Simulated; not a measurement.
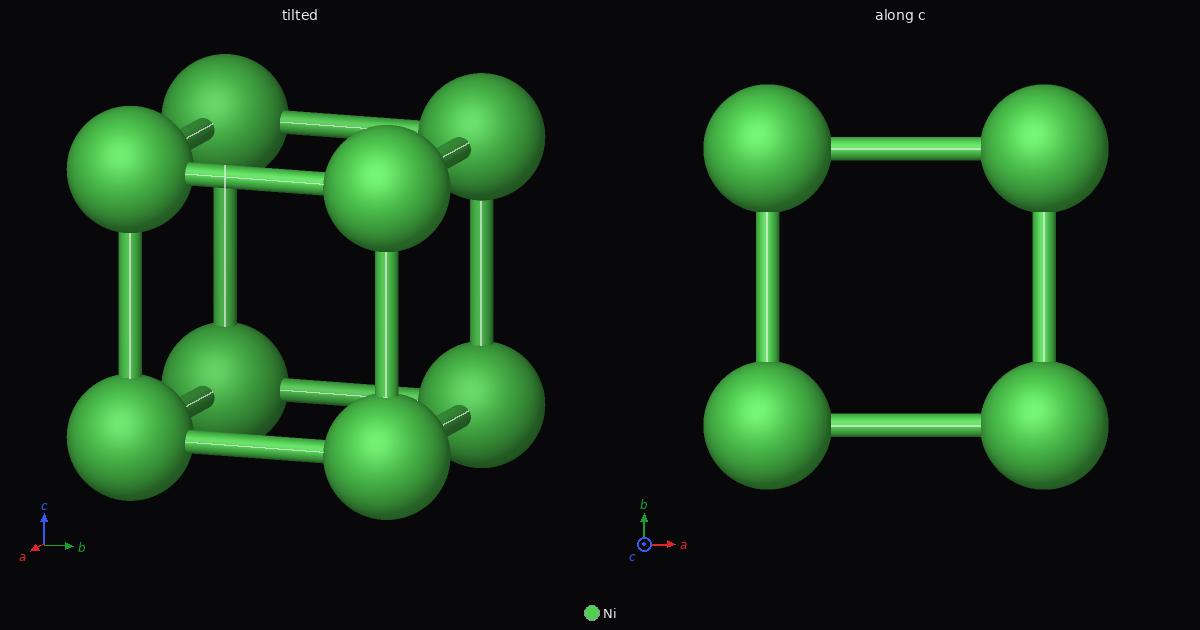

View slightly off an axis and along the c axis, drawn as a ball-and-stick model. One conventional unit cell is outlined, and atoms on its boundary appear in each equivalent place.

The box has a = 2.33 Å, b = 2.33 Å, c = 2.33 Å, α = 90.00°, β = 90.00°, γ = 90.00°.

How many atoms does the box hold, once sharing is allowed for?

Answer. 1 (nickel), counting shared atoms by their share.

Space group?

Answer. Pm-3m (No. 221), with Ni on 1a.

What is the name of this structure type?

Answer. Simple cubic (α-Po type).

What kind of network do the bonds form?

Answer. The bonds build a three-dimensional framework.

The cell started as a textbook structure type filled with this element (whether it is the usual form wasn't checked). The structure drawn was relaxed with the program, DFT PBE, scalar-relativistic, plane waves, PAW.

The PBE cell relaxation behind this took 47 s of wall time on one thread (processor not recorded). The program was a development build.
